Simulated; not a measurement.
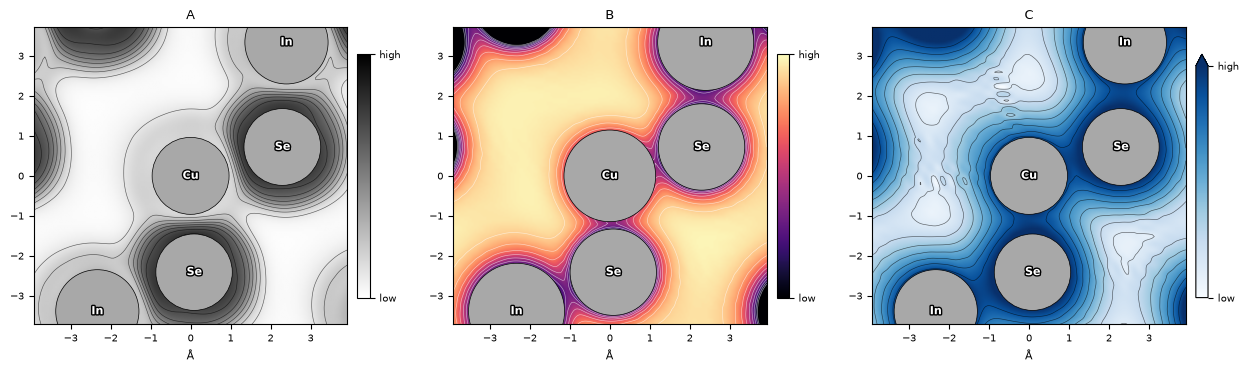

In4Cu4TeSe7: 3 fields on the (001) plane of the conventional cell, with unlabelled colour scales. Grey discs cover the atomic cores.

Space group P1; a generated structure, not necessarily the stable one; computed without spin polarisation.

Computed with DFT PBEsol, scalar-relativistic, plane waves, PAW.

Input

```
crystal:
  lattice:
    - [2.9097483736, 2.9066554157, -5.8490002908]
    - [2.9079823761, 2.9048472777, 5.8472215545]
    - [5.8206636485, -5.8144355922, 2.0972e-05]
  atoms:
    - { symbol: In, position: [0.5143342735, 0.5028898359, 0.0017678076] }
    - { symbol: In, position: [-0.0003603449, 0.0042177351, 0.4997929158] }
    - { symbol: In, position: [-0.0021969986, 0.5046364613, 0.260256498] }
    - { symbol: In, position: [0.5005778988, -0.0001443639, 0.7509587994] }
    - { symbol: Cu, position: [-0.0058439388, -0.0225080385, 0.0017329872] }
    - { symbol: Cu, position: [0.5004834201, 0.5040994485, 0.4994019885] }
    - { symbol: Cu, position: [-0.0072987779, 0.5063662591, 0.7354995983] }
    - { symbol: Cu, position: [0.501633171, 0.0012691702, 0.2516369272] }
    - { symbol: Te, position: [0.1038052779, 0.3534645065, 0.978772237] }
    - { symbol: Se, position: [0.6091007496, 0.8602979377, 0.4842826742] }
    - { symbol: Se, position: [0.6390679205, 0.3913604926, 0.7295870299] }
    - { symbol: Se, position: [0.1435855063, 0.8924051751, 0.2375051663] }
    - { symbol: Se, position: [0.6407580612, 0.8915081706, 0.018405631] }
    - { symbol: Se, position: [0.1448594461, 0.3931951653, 0.5169015989] }
    - { symbol: Se, position: [0.6088160975, 0.3588013028, 0.2708625172] }
    - { symbol: Se, position: [0.1086782376, 0.8581407416, 0.7626356235] }
basis:
  ecutwfc: 420
kpoints:
  mp_grid: { grid: [6, 6, 6] }
hamiltonian:
  xc: pbesol
scf:
  occupations: { method: gaussian, width: 0.1 }
output:
  forces: true
  stress: true
  eigenvalues: true
  write_density: true
  write_potential: true
  elf: true
  volumetric_format: npy
relax:
  adjacent_minimum: "off"
  f_tol: 0.005
  max_steps: 80
  cell: { stress_tol: 0.05 }
```

Command:

```sh
dft run input.yaml --threads 4 --pin off --max-ram 10240MiB --backend cpu --events-out ev --progress --plain --runs-dir out
```

Below, planes, directions and counts refer to the conventional cell (a = 7.15 Å, b = 7.15 Å, c = 8.23 Å, α = 90.05°, β = 90.07°, γ = 109.76°).

The fields are those of the relaxed geometry.

Question: The panels show electron localisation function, electrostatic potential energy of an electron and valence pseudo-density in some order. Assign them.

Answer: Panel A: electron localisation function. Panel B: electrostatic potential energy of an electron (low next to the atoms, rising into the space between them). Panel C: valence pseudo-density. From the grid: In–Se (2.62 Å): the density is about 0.42 e/Å³ at the midpoint; the ELF is about 0.50 at the midpoint.

Cost: the PBEsol cell relaxation behind this (16 atoms in its input) took 25 min of wall time on 4 threads of Arm Neoverse V1, with a peak memory of 4.6 GiB. The host was shared with other jobs. The program was a development build.
